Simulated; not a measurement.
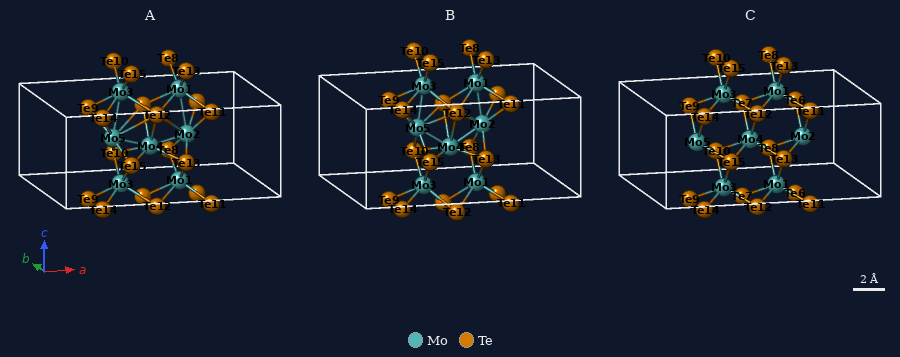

3 geometries from one relaxation of a wire of composition Te₂Mo, in shuffled order. A ball-and-stick model of the cell of the calculation, with the vacuum cut short (origin shifted), seen slightly off an axis.

Case: armchair ribbon, 5 formula units a period.

The calculation used DFT PBE, scalar-relativistic, plane waves, PAW. Settings: plane-wave cutoff 420 eV; k-point mesh 1 × 1 × 6; occupations gaussian; smearing width 0.05 eV; no spin polarisation; cell relaxed at fixed a, b, alpha, beta, gamma; force threshold 0.02 eV/Å; at most 45 steps.

Question: Put them in the order of the run, from the start to the converged end.

Answer: C, A, B. They are steps 0, 6, 24, at +3.656 eV per cell of the calculation, +1.161 eV per cell of the calculation relative to the last. After 21 accepted moves (24 points after the start) the energy has fallen by 3.656 eV per cell of the calculation. The largest force component goes from 1.7 to 0.019 eV/Å. The line search rejected the trial steps at points 9, 21 of the run, counted from 0. The SCF was repeated once at an unchanged geometry on a basis and grid sized afresh for the cell, which shifted the energy by 4.5 meV per cell of the calculation at most. The largest moves relative to the centre of the atoms, 1.54 Å, are those of Mo2 and Mo5. By element the largest moves are Mo 1.54 Å, Te 0.36 Å. Along the periodic axis the drawn cell goes c 6.158 → 6.570 Å (+6.7 %). Near-neighbour distances that change, for instance: Mo2–Te12 4.486 → 2.974 Å, Mo2–Mo4 3.555 → 2.575 Å, Mo1–Mo2 3.555 → 2.781 Å, Mo1–Mo4 3.555 → 3.020 Å. New bonds form, among them: Mo1–Mo2 (3.56 → 2.78 Å), Mo2–Mo4 (3.56 → 2.57 Å), Mo2–Te12 (4.49 → 2.97 Å), Mo2–Te7 (4.49 → 2.97 Å). Bond angles that change, for instance: Mo2–Te13–Mo4 81.1° → 55.8°, Te8–Mo4–Te15 135.9° → 157.8°, Mo1–Te6–Mo2 81.1° → 61.8°. Cost: 7.2 min on 4 threads of Intel(R) Xeon(R) 6975P-C (Granite Rapids) (shared host), peak memory 3.1 GiB.

Limits of the set-up: the k-point mesh is coarse for a cell with partly filled bands.
